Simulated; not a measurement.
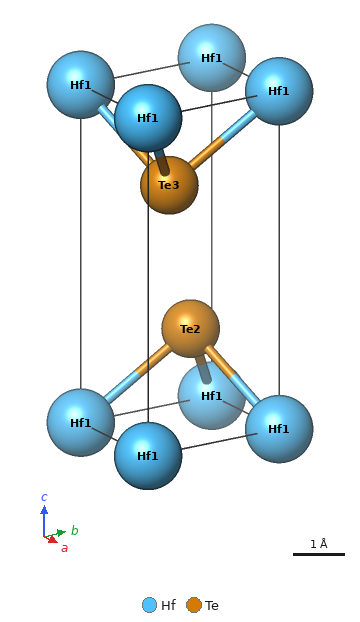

Fig. 1: The input geometry (ball-and-stick view of the cell of the calculation, seen slightly off an axis; atoms are numbered from 1 in the order of the input). Near neighbours in the crystal (not all of them lie inside the picture): Hf has 6 Te at 2.88 Å; Te has 3 Hf at 2.88 Å.

Single-point calculation, with input and output: HfTe$_{2}$ (part 1 of 2)

System: HfTe$_{2}$ (P-3m1, 3 atoms in the cell).
Method: DFT, PBE0, plane waves, PAW, no spin polarisation.

The structure was built on a prototype by a generator. The geometry comes from this level: r2scan-rvv10. Figures and captions count atoms from 1; the log counts them from 0 in places.

What the program printed:
```
Warning: output.stress: scf.convergence.dr2_threshold = 1e-7 eV (the SCF's general default) is looser than the 3e-10 eV advised for a printed stress (1e-10 eV for each atom of the cell: 3). What an SCF threshold leaves in a stress goes as its square root, and in the free energy as the threshold itself, and one threshold admits the most on a small cell: of the crystals measured, under no hybrid functional and no lock of the moments, on runs that ended without the residual-converged pass, on stresses that held no estimate of that error, the worst erred by over 100 MPa in a component at 1e-7 eV an atom and by under 5 at 1e-10. Set scf.convergence.dr2_threshold to 3e-10 eV or tighter. The threshold is an SCF's pass mark: one that does not reach it within its budget of iterations ends unconverged, or closes short of it on a stop that the run arms, and scf.convergence.dr2_threshold's page says what that costs each kind of run
Warning: output.stress: scf.exx.energy_threshold = 1e-6 eV is looser than the 3e-8 eV advised for a stress under a hybrid functional (1e-8 eV for each atom of the cell: 3). Every SCF of the exchange loop can meet its threshold on dr2 while the loop round them stops early: no threshold on dr2 bounds what that leaves in the stress. Set scf.exx.energy_threshold to 3e-8 eV or tighter. The threshold is the loop's pass mark: a loop that does not reach it within its budget of cycles ends unconverged, and scf.exx.energy_threshold's page has the law
scf.n_extra_bands = 4 over 29 filled bands (N_el = 58.0): the run solves 33 bands
Engine: dft, aarch64-unknown-linux-gnu
Pseudopotentials: kind: paw
Pseudopotential: Hf, paw, valence charge 26, recommended cutoff 420 eV (normal), Hf.paw
Pseudopotential: Te, paw, valence charge 16, recommended cutoff 420 eV (normal), Te.paw
Functional definition: PBE0
  parameter a = 0.25
  parameter kappa = 0.804
  parameter beta = 0.06672455060314922
  exchange = (1 - a)*pbe_x(kappa = kappa, mu = beta*pi^2/3) + a*exact_x
  correlation = pbe_c(beta = beta)
Crystal: 3 atoms, lattice volume = 92.471 Å³
Basis set: ecut = 420 eV, 1823 PW (Γ), exchange–correlation on 54×54×96 points (8 copies of the dense FFT grid, shifted against one another)
Bands: 33, of which v1, the nominal top of the filled ones, is band 29 counted from 1 (28 counted from 0)
Symmetry: 12 space group operations
Space group: P-3m1 (ITA 164), of the structure as read, at distance tolerance 4.5e-5 Å
k-points: 24 of 144
Non-local potential: Hf, projectors of the file, l = 0: 3, l = 1: 2, l = 2: 2, l = 3: 3
Non-local potential: Te, projectors of the file, l = 0: 2, l = 1: 2, l = 2: 2, l = 3: 2
PAW form: soft (Blöchl's): semilocal exchange-correlation on the pseudo side does not see the compensation charge
PAW frozen core: Hf, regenerated for the run's functional, and the local potential with it (the file was generated under x = pbe(κ = 0.804, μ = 0.2195149727645171), c = pbe(β = 0.06672455060314922))
PAW frozen core: Te, regenerated for the run's functional, and the local potential with it (the file was generated under x = pbe(κ = 0.804, μ = 0.2195149727645171), c = pbe(β = 0.06672455060314922))
PAW one-centre angular grid: Hf, 590 points (default); XC on 64 Gauss nodes
PAW one-centre angular grid: Te, 590 points (default); XC on 64 Gauss nodes
Initial density: superposition of atomic densities (neutral atoms: chi_scale 0, normalization atom), corrected by the library's trained network
Initial wavefunctions: pseudopotential atomic-orbital guess
Functional: x = pbe(κ = 0.804, μ = 0.2195149727645171), c = pbe(β = 0.06672455060314922), warm-up for x = 0.75 pbe(κ = 0.804, μ = 0.2195149727645171) + 0.25 exact, c = pbe(β = 0.06672455060314922)
SCF iter   1: F=—  HF=-29683.716261 eV  |F-HF|=—  |Δ(HF+E_count)|=         —  Δρ=1.63e-3  dr2=3.58e-3  ethr=1.77e-3  ⟨swp⟩=6.2  Hψ=3009  notcnv=0
preconditioner: auto → Kerker (q_TF=auto, 2.524 Å⁻¹)  [metal: Δε(μ)=0.023 eV  Ē_g=10.677 eV  σ=0.020 eV  W_gap=0.28  n_scr=22 (ndim 8)  ℏωp=21.2 eV  f_vac=0.063  D(μ)=2.30/eV (n_scr^D=22)]
SCF iter   2: F=—  HF=-29683.717339 eV  |F-HF|=—  |Δ(HF+E_count)|=   1.08e-3  Δρ=8.20e-4  dr2=7.58e-4  ethr=6.17e-6  ⟨swp⟩=4.3  Hψ=2546  notcnv=0
SCF iter   3: F=—  HF=-29683.717436 eV  |F-HF|=—  |Δ(HF+E_count)|=   9.71e-5  Δρ=5.10e-4  dr2=3.38e-4  ethr=1.31e-6  ⟨swp⟩=3.0  Hψ=1699  notcnv=0
SCF iter   4: F=—  HF=-29683.717511 eV  |F-HF|=—  |Δ(HF+E_count)|=   7.42e-5  Δρ=1.67e-4  dr2=9.95e-5  ethr=5.83e-7  ⟨swp⟩=3.7  Hψ=1722  notcnv=0
SCF iter   5: F=—  HF=-29683.717527 eV  |F-HF|=—  |Δ(HF+E_count)|=   1.61e-5  Δρ=7.80e-5  dr2=1.98e-5  ethr=1.72e-7  ⟨swp⟩=3.0  Hψ=1651  notcnv=0
SCF iter   6: F=—  HF=-29683.717530 eV  |F-HF|=—  |Δ(HF+E_count)|=   2.83e-6  Δρ=4.15e-5  dr2=2.56e-6  ethr=3.41e-8  ⟨swp⟩=3.6  Hψ=1907  notcnv=0
SCF iter   7: F=—  HF=-29683.717531 eV  |F-HF|=—  |Δ(HF+E_count)|=   1.76e-6  Δρ=1.80e-5  dr2=8.22e-7  ethr=4.41e-9  ⟨swp⟩=3.2  Hψ=1952  notcnv=0
SCF iter   8: F=—  HF=-29683.717532 eV  |F-HF|=—  |Δ(HF+E_count)|=   2.74e-7  Δρ=8.34e-6  dr2=1.31e-7  ethr=1.42e-9  ⟨swp⟩=3.0  Hψ=1637  notcnv=0
iter 9 solved again at ethr=1.28e-11 eV; its pass at ethr=2.25e-10 eV (dr2=7.40e-9 eV) is discarded
SCF iter   9: F=—  HF=-29683.717532 eV  |F-HF|=—  |Δ(HF+E_count)|=   4.45e-8  Δρ=2.49e-6  dr2=7.63e-9  ethr=1.28e-11  ⟨swp⟩=4.2  Hψ=4022  notcnv=0
SCF iter  10: F=—  HF=-29683.717532 eV  |F-HF|=—  |Δ(HF+E_count)|=   2.58e-9  Δρ=8.54e-7  dr2=1.12e-9  ethr=1.28e-11  ⟨swp⟩=3.0  Hψ=1709  notcnv=0
SCF iter  11: F=-29683.717532 eV  HF=-29683.717532 eV  |F-HF|=3.64e-11  |Δ(HF+E_count)|=  8.22e-10  Δρ=3.16e-7  dr2=1.05e-10  ethr=1.94e-12  ⟨swp⟩=3.6  Hψ=1879  notcnv=0
SCF 1 converged in 11 iterations: F = -29683.717532 eV  dr2 = 1.05e-10
  greatest PAW one-centre occupation: 0.998 electrons in one spin orbital (limit 2), on the Hf atom at site 0 (counted from 0), in its partial waves of l = 3
Initial density: handed on by an earlier stage of this run
Initial wavefunctions: those handed on with the density
Functional: x = 0.75 pbe(κ = 0.804, μ = 0.2195149727645171) + 0.25 exact, c = pbe(β = 0.06672455060314922)
Frozen-core exchange: fock
iter 1 solved again at ethr=1.95e-4 eV; its pass at ethr=1.00e-1 eV (dr2=1.13e-1 eV) is discarded
SCF iter   1: F=—  HF=-29689.225042 eV  |F-HF|=—  |Δ(HF+E_count)|=         —  Δρ=6.85e-3  dr2=1.43e-1  ethr=1.95e-4  ⟨swp⟩=4.5  Hψ=3862  notcnv=0
preconditioner: auto → none  [insulator: Δε(μ)=0.128 eV  Ē_g=14.268 eV  σ=0.020 eV  W_gap=0.74  n_scr=22 (ndim 8)  ℏωp=21.2 eV  f_vac=0.061  D(μ)=0.53/eV (n_scr^D=2)]
SCF iter   2: F=—  HF=-29689.177846 eV  |F-HF|=—  |Δ(HF+E_count)|=   4.72e-2  Δρ=5.17e-3  dr2=1.25e-1  ethr=1.95e-4  ⟨swp⟩=5.0  Hψ=2296  notcnv=0
SCF iter   3: F=—  HF=-29689.156224 eV  |F-HF|=—  |Δ(HF+E_count)|=   2.16e-2  Δρ=2.84e-3  dr2=3.07e-2  ethr=1.95e-4  ⟨swp⟩=4.0  Hψ=1959  notcnv=0
SCF iter   4: F=—  HF=-29689.151847 eV  |F-HF|=—  |Δ(HF+E_count)|=   4.38e-3  Δρ=1.17e-3  dr2=3.90e-3  ethr=3.83e-5  ⟨swp⟩=3.5  Hψ=1814  notcnv=0
SCF iter   5: F=—  HF=-29689.151537 eV  |F-HF|=—  |Δ(HF+E_count)|=   3.10e-4  Δρ=3.15e-4  dr2=7.29e-4  ethr=3.04e-6  ⟨swp⟩=4.0  Hψ=1845  notcnv=0
SCF iter   6: F=—  HF=-29689.151537 eV  |F-HF|=—  |Δ(HF+E_count)|=   1.72e-7  Δρ=9.61e-5  dr2=7.39e-4  ethr=4.34e-8  ⟨swp⟩=3.9  Hψ=2189  notcnv=0
SCF iter   7: F=—  HF=-29689.151537 eV  |F-HF|=—  |Δ(HF+E_count)|=   3.19e-7  Δρ=1.99e-5  dr2=1.06e-7  ethr=4.55e-9  ⟨swp⟩=3.0  Hψ=1778  notcnv=0
SCF iter   8: F=-29689.151537 eV  HF=-29689.151537 eV  |F-HF|=7.75e-9  |Δ(HF+E_count)|=   7.86e-9  Δρ=2.04e-6  dr2=2.63e-9  ethr=1.83e-10  ⟨swp⟩=3.9  Hψ=2187  notcnv=0
SCF 2 converged in 8 iterations: F = -29689.151537 eV  dr2 = 2.63e-9
  Residual-converged pass: ⟨swp⟩=2.9  Hψ=1809  notcnv=0  max |occ|·‖R‖ = 6.5e-6 eV (tolerance 6.7e-6 eV)  dr2=2.58e-9  dr2_onsite=6.23e-10  max |Δocc| = 1.1e-10
  greatest PAW one-centre occupation: 1.002 electrons in one spin orbital (limit 2), on the Hf atom at site 0 (counted from 0), in its partial waves of l = 0
hybrid outer 1: dexx = +3.570e-2 eV, tail = 1.06e-1 eV
Frozen-core exchange: fock
SCF iter   1: F=—  HF=-29689.199222 eV  |F-HF|=—  |Δ(HF+E_count)|=         —  Δρ=1.53e-3  dr2=9.32e-3  ethr=9.13e-4  ⟨swp⟩=2.1  Hψ=1586  notcnv=0
preconditioner: auto → none  [insulator: Δε(μ)=0.227 eV  Ē_g=14.030 eV  σ=0.020 eV  W_gap=0.69  n_scr=22 (ndim 8)  ℏωp=21.2 eV  f_vac=0.061  D(μ)=0.50/eV (n_scr^D=2)]
SCF iter   2: F=—  HF=-29689.197814 eV  |F-HF|=—  |Δ(HF+E_count)|=   1.41e-3  Δρ=4.24e-4  dr2=1.73e-3  ethr=9.56e-6  ⟨swp⟩=3.7  Hψ=2050  notcnv=0
SCF iter   3: F=—  HF=-29689.197797 eV  |F-HF|=—  |Δ(HF+E_count)|=   1.70e-5  Δρ=9.82e-5  dr2=1.54e-3  ethr=1.41e-7  ⟨swp⟩=4.0  Hψ=2042  notcnv=0
SCF iter   4: F=—  HF=-29689.197795 eV  |F-HF|=—  |Δ(HF+E_count)|=   1.95e-6  Δρ=2.58e-5  dr2=4.96e-7  ethr=7.93e-9  ⟨swp⟩=4.0  Hψ=2320  notcnv=0
SCF iter   5: F=—  HF=-29689.197795 eV  |F-HF|=—  |Δ(HF+E_count)|=   1.72e-7  Δρ=7.55e-6  dr2=3.35e-8  ethr=8.55e-10  ⟨swp⟩=3.3  Hψ=1945  notcnv=0  defer=1
SCF iter   6: F=—  HF=-29689.197795 eV  |F-HF|=—  |Δ(HF+E_count)|=   8.25e-9  Δρ=1.31e-6  dr2=1.33e-9  ethr=5.77e-11  ⟨swp⟩=3.9  Hψ=2417  notcnv=0
SCF iter   7: F=-29689.197795 eV  HF=-29689.197795 eV  |F-HF|=1.09e-11  |Δ(HF+E_count)|=  5.86e-10  Δρ=3.01e-7  dr2=4.13e-11  ethr=2.30e-12  ⟨swp⟩=3.5  Hψ=2009  notcnv=0  defer=1
SCF 3 converged in 7 iterations: F = -29689.197795 eV  dr2 = 4.13e-11
  Residual-converged pass: ⟨swp⟩=3.8  Hψ=2179  notcnv=0  max |occ|·‖R‖ = 2.6e-7 eV (tolerance 2.7e-7 eV)  dr2=3.97e-11  dr2_onsite=2.52e-11  max |Δocc| = 2.0e-13
hybrid outer 2: dexx = +4.205e-3 eV, tail = 1.21e-2 eV, Δε = 4.15e-1 eV (about 3.71e-1 eV left of the loop's levels), ΔF = 1.49e-1 eV/Å (tail 5.22e-1)
Frozen-core exchange: fock
SCF iter   1: F=—  HF=-29689.203637 eV  |F-HF|=—  |Δ(HF+E_count)|=         —  Δρ=3.66e-4  dr2=3.32e-4  ethr=1.04e-4  ⟨swp⟩=2.3  Hψ=1592  notcnv=0
preconditioner: auto → none  [insulator: Δε(μ)=0.103 eV  Ē_g=14.021 eV  σ=0.020 eV  W_gap=0.65  n_scr=22 (ndim 8)  ℏωp=21.2 eV  f_vac=0.062  D(μ)=0.48/eV (n_scr^D=2)]
SCF iter   2: F=-29689.203574 eV  HF=-29689.203575 eV  |F-HF|=6.98e-7  |Δ(HF+E_count)|=   6.26e-5  Δρ=5.41e-5  dr2=7.65e-5  ethr=4.15e-7  ⟨swp⟩=3.7  Hψ=1752  notcnv=0
SCF 4 stopped early in 2 iterations: F = -29689.203574 eV  dr2 = 7.65e-5
  Residual-converged pass: ⟨swp⟩=4.9  Hψ=2898  notcnv=0  max |occ|·‖R‖ = 6.6e-6 eV (tolerance 6.7e-6 eV)  dr2=7.67e-5  dr2_onsite=1.70e-7  max |Δocc| = 2.2e-8
hybrid outer 3: dexx = +3.240e-4 eV, tail = 2.82e-4 eV, Δε = 1.68e-1 eV (about 4.77e-2 eV left of the loop's levels), ΔF = 4.63e-2 eV/Å (tail 8.85e-2)
Frozen-core exchange: fock
SCF iter   1: F=—  HF=-29689.203679 eV  |F-HF|=—  |Δ(HF+E_count)|=         —  Δρ=1.52e-4  dr2=4.00e-4  ethr=1.35e-6  ⟨swp⟩=4.6  Hψ=1709  notcnv=0
preconditioner: auto → Kerker (q_TF=auto, 2.524 Å⁻¹)  [metal: Δε(μ)=0.045 eV  Ē_g=14.020 eV  σ=0.020 eV  W_gap=0.45  n_scr=22 (ndim 8)  ℏωp=21.2 eV  f_vac=0.062  D(μ)=0.66/eV (n_scr^D=2)]
SCF iter   2: F=—  HF=-29689.203671 eV  |F-HF|=—  |Δ(HF+E_count)|=   8.60e-6  Δρ=4.11e-5  dr2=2.88e-4  ethr=6.01e-8  ⟨swp⟩=3.9  Hψ=1716  notcnv=0
SCF iter   3: F=—  HF=-29689.204455 eV  |F-HF|=—  |Δ(HF+E_count)|=   7.84e-4  Δρ=2.95e-4  dr2=6.52e-3  ethr=2.48e-9  ⟨swp⟩=4.8  Hψ=2340  notcnv=0
SCF iter   4: F=—  HF=-29689.204420 eV  |F-HF|=—  |Δ(HF+E_count)|=   3.47e-5  Δρ=1.73e-4  dr2=5.64e-3  ethr=2.48e-9  ⟨swp⟩=6.0  Hψ=2780  notcnv=0
SCF iter   5: F=—  HF=-29689.204407 eV  |F-HF|=—  |Δ(HF+E_count)|=   1.31e-5  Δρ=2.90e-5  dr2=7.11e-7  ethr=2.48e-9  ⟨swp⟩=5.5  Hψ=2762  notcnv=0
SCF iter   6: F=—  HF=-29689.204407 eV  |F-HF|=—  |Δ(HF+E_count)|=   3.39e-7  Δρ=8.16e-6  dr2=1.16e-7  ethr=1.23e-9  ⟨swp⟩=3.8  Hψ=2134  notcnv=0
SCF iter   7: F=—  HF=-29689.204407 eV  |F-HF|=—  |Δ(HF+E_count)|=   3.08e-8  Δρ=3.51e-6  dr2=1.88e-8  ethr=2.01e-10  ⟨swp⟩=3.0  Hψ=1760  notcnv=0
SCF iter   8: F=—  HF=-29689.204407 eV  |F-HF|=—  |Δ(HF+E_count)|=   3.01e-9  Δρ=1.06e-6  dr2=1.89e-9  ethr=3.24e-11  ⟨swp⟩=3.5  Hψ=1832  notcnv=0
SCF iter   9: F=-29689.204407 eV  HF=-29689.204407 eV  |F-HF|=2.55e-11  |Δ(HF+E_count)|=  7.28e-12  Δρ=2.68e-7  dr2=1.15e-10  ethr=3.26e-12  ⟨swp⟩=3.0  Hψ=1743  notcnv=0
SCF 5 converged in 9 iterations: F = -29689.204407 eV  dr2 = 1.15e-10
  Residual-converged pass: ⟨swp⟩=4.0  Hψ=2251  notcnv=0  max |occ|·‖R‖ = 2.6e-7 eV (tolerance 2.7e-7 eV)  dr2=1.12e-10  dr2_onsite=2.65e-11  max |Δocc| = 3.5e-12
hybrid outer 4: dexx = +1.887e-3 eV, tail = 2.31e-2 eV, Δε = 7.23e-2 eV (about 4.91e-1 eV left of the loop's levels), ΔF = 2.11e-2 eV/Å (tail 8.69e-1)
Frozen-core exchange: fock
SCF iter   1: F=—  HF=-29689.207950 eV  |F-HF|=—  |Δ(HF+E_count)|=         —  Δρ=3.59e-4  dr2=5.17e-4  ethr=8.36e-5  ⟨swp⟩=2.0  Hψ=1584  notcnv=0
preconditioner: auto → none  [insulator: Δε(μ)=0.230 eV  Ē_g=14.024 eV  σ=0.020 eV  W_gap=0.99  n_scr=22 (ndim 8)  ℏωp=21.2 eV  f_vac=0.062  D(μ)=0.01/eV (n_scr^D=0)]
SCF iter   2: F=—  HF=-29689.207868 eV  |F-HF|=—  |Δ(HF+E_count)|=   8.26e-5  Δρ=5.87e-5  dr2=2.09e-4  ethr=5.06e-7  ⟨swp⟩=3.7  Hψ=1703  notcnv=0
SCF iter   3: F=-29689.210191 eV  HF=-29689.210194 eV  |F-HF|=2.70e-6  |Δ(HF+E_count)|=   2.33e-3  Δρ=7.16e-5  dr2=6.29e-6  ethr=6.32e-9  ⟨swp⟩=5.0  Hψ=2392  notcnv=0
SCF 6 stopped early in 3 iterations: F = -29689.210191 eV  dr2 = 6.29e-6
  Residual-converged pass: ⟨swp⟩=4.0  Hψ=2264  notcnv=0  max |occ|·‖R‖ = 6.6e-6 eV (tolerance 6.7e-6 eV)  dr2=6.28e-6  dr2_onsite=1.82e-7  max |Δocc| = 9.6e-15
hybrid outer 5: dexx = +2.357e-3 eV, tail = inf eV, Δε = 3.14e-1 eV (about 4.20e-1 eV left of the loop's levels), ΔF = 2.07e-2 eV/Å (tail inf)
Frozen-core exchange: fock
SCF iter   1: F=—  HF=-29689.210199 eV  |F-HF|=—  |Δ(HF+E_count)|=         —  Δρ=4.00e-5  dr2=2.87e-6  ethr=1.12e-7  ⟨swp⟩=4.2  Hψ=1680  notcnv=0
preconditioner: auto → none  [insulator: Δε(μ)=0.538 eV  Ē_g=14.028 eV  σ=0.020 eV  W_gap=1.00  n_scr=22 (ndim 8)  ℏωp=21.2 eV  f_vac=0.063  D(μ)=0.00/eV (n_scr^D=0)]
SCF iter   2: F=—  HF=-29689.210198 eV  |F-HF|=—  |Δ(HF+E_count)|=   6.62e-7  Δρ=8.75e-6  dr2=1.39e-7  ethr=4.81e-9  ⟨swp⟩=4.0  Hψ=1674  notcnv=0
SCF iter   3: F=—  HF=-29689.210198 eV  |F-HF|=—  |Δ(HF+E_count)|=  2.18e-10  Δρ=3.93e-6  dr2=1.18e-7  ethr=1.14e-10  ⟨swp⟩=4.0  Hψ=1893  notcnv=0
SCF iter   4: F=—  HF=-29689.210198 eV  |F-HF|=—  |Δ(HF+E_count)|=   1.18e-8  Δρ=7.19e-7  dr2=6.85e-8  ethr=9.11e-11  ⟨swp⟩=3.5  Hψ=1642  notcnv=0
SCF iter   5: F=—  HF=-29689.210199 eV  |F-HF|=—  |Δ(HF+E_count)|=   4.03e-7  Δρ=4.82e-6  dr2=6.70e-8  ethr=1.65e-12 (applied; sched 1.00e-12)  ⟨swp⟩=6.2  Hψ=3136  notcnv=0
SCF iter   6: F=—  HF=-29689.210199 eV  |F-HF|=—  |Δ(HF+E_count)|=   1.36e-8  Δρ=9.68e-7  dr2=6.96e-9  ethr=1.59e-12 (applied; sched 1.00e-12)  ⟨swp⟩=6.0  Hψ=2992  notcnv=0
SCF iter   7: F=—  HF=-29689.210199 eV  |F-HF|=—  |Δ(HF+E_count)|=   3.26e-8  Δρ=1.30e-6  dr2=2.55e-9  ethr=1.34e-12 (applied; sched 1.00e-12)  ⟨swp⟩=6.1  Hψ=2457  notcnv=0
SCF iter   8: F=—  HF=-29689.210199 eV  |F-HF|=—  |Δ(HF+E_count)|=  4.95e-10  Δρ=1.43e-7  dr2=6.30e-10  ethr=1.00e-12  ⟨swp⟩=4.0  Hψ=1854  notcnv=0
Mixer restart at iter 8: flushing history
SCF iter   9: F=-29689.210199 eV  HF=-29689.210199 eV  |F-HF|=2.18e-10  |Δ(HF+E_count)|=   3.53e-9  Δρ=4.21e-7  dr2=3.47e-10  ethr=1.01e-12 (applied; sched 1.00e-12)  ⟨swp⟩=5.7  Hψ=1857  notcnv=0
SCF 7 converged in 9 iterations: F = -29689.210199 eV  dr2 = 3.47e-10
  Residual-converged pass: ⟨swp⟩=3.2  Hψ=1987  notcnv=0  max |occ|·‖R‖ = 2.7e-7 eV (tolerance 2.7e-7 eV)  dr2=3.48e-10  dr2_onsite=6.39e-12  max |Δocc| = 1.9e-14
hybrid outer 6: dexx = +5.696e-7 eV, tail = inf eV, Δε = 2.49e-3 eV (about 5.71e-4 eV left of the loop's levels), ΔF = 5.63e-5 eV/Å (tail inf)
Frozen-core exchange: fock
SCF iter   1: F=—  HF=-29689.210199 eV  |F-HF|=—  |Δ(HF+E_count)|=         —  Δρ=4.80e-7  dr2=2.90e-10  ethr=1.03e-10  ⟨swp⟩=8.0  Hψ=1881  notcnv=0
SCF iter   2: F=-29689.210199 eV  HF=-29689.210199 eV  |F-HF|=2.33e-10  |Δ(HF+E_count)|=  1.09e-10  Δρ=2.84e-7  dr2=2.64e-10  ethr=1.00e-12  ⟨swp⟩=4.0  Hψ=1853  notcnv=0
SCF 8 converged in 2 iterations: F = -29689.210199 eV  dr2 = 2.64e-10
  Residual-converged pass: ⟨swp⟩=3.0  Hψ=2116  notcnv=0  max |occ|·‖R‖ = 2.4e-7 eV (tolerance 2.7e-7 eV)  dr2=2.77e-10  dr2_onsite=9.19e-12  max |Δocc| = 4.4e-16
```

Cost: the PBE0 single point behind this (3 atoms in its input) needed 69 s on 4 threads of Arm Neoverse V1, with a peak memory of 2.8 GiB. Launch command: `dft run input.yaml --threads 4 --pin off --max-ram 7372MiB --backend cpu --events-out ev --progress --plain --runs-dir out`. The host was shared, so the time is rough. The program was a development build.
